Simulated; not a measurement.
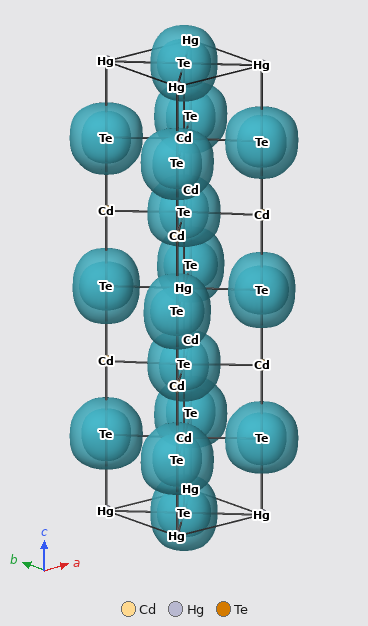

Cd2HgTe3. Isosurface of the electron localisation function at 0.55 (cyan), seen at an oblique angle. Core shells and regions of very low density are left out. Sticks mark near contacts.

Space group I4/mmm; a structure generated by program, which may or may not match a known phase.

Level of theory: DFT PBE, scalar-relativistic, plane waves, PAW.

Core electrons are frozen (PAW), and the valence fields are smoothed inside the atomic spheres.

```
CELL_PARAMETERS angstrom
4.32838 0.00000 0.00000
0.00000 4.32838 0.00000
0.00000 0.00000 18.48199
ATOMIC_POSITIONS crystal
Cd 0.50000 0.50000 0.16684
Cd 0.00000 0.00000 0.66684
Cd 0.00000 0.00000 0.33316
Cd 0.50000 0.50000 0.83316
Hg 0.00000 0.00000 0.00000
Hg 0.50000 0.50000 0.50000
Te 0.00000 0.00000 0.16983
Te 0.50000 0.50000 0.66983
Te 0.50000 0.50000 0.33017
Te 0.00000 0.00000 0.83017
Te 0.50000 0.50000 0.00000
Te 0.00000 0.00000 0.50000
```

What do the ELF domains correspond to?

The ELF exceeds this value in six regions wrapped around Te (the valence shell of each), counted in one cell of 12 atoms. Regions shared between cells count once.

Values along some short contacts:
Cd–Te (3.02 Å): the ELF peaks at about 0.65 in the valence shell of Te, 1.2 Å from its nucleus, and drops to about 0.15 between the two atoms. Hg–Te (3.06 Å): the ELF is about 0.35 at the midpoint and 0.25 at its lowest between the atoms; no shared electron pair shows on this line.

What Bader charges does the calculation give?

Electrons move from Cd towards Te. Bader charges: Cd +0.54, Hg +0.11 and Te −0.48 to −0.24 e.

The PBE single point behind this (6 atoms in its input) needed 11 min of wall time on one thread of Intel Xeon at 2.5 GHz (Skylake/Cascade Lake), with a peak memory of 2.2 GiB. Launch command: `dft run input.yaml --threads 1 --pin off --max-ram 2560MiB --backend cpu --events-out ev --progress --plain --runs-dir out`. The host was shared, so the time is rough. The program was a development build.
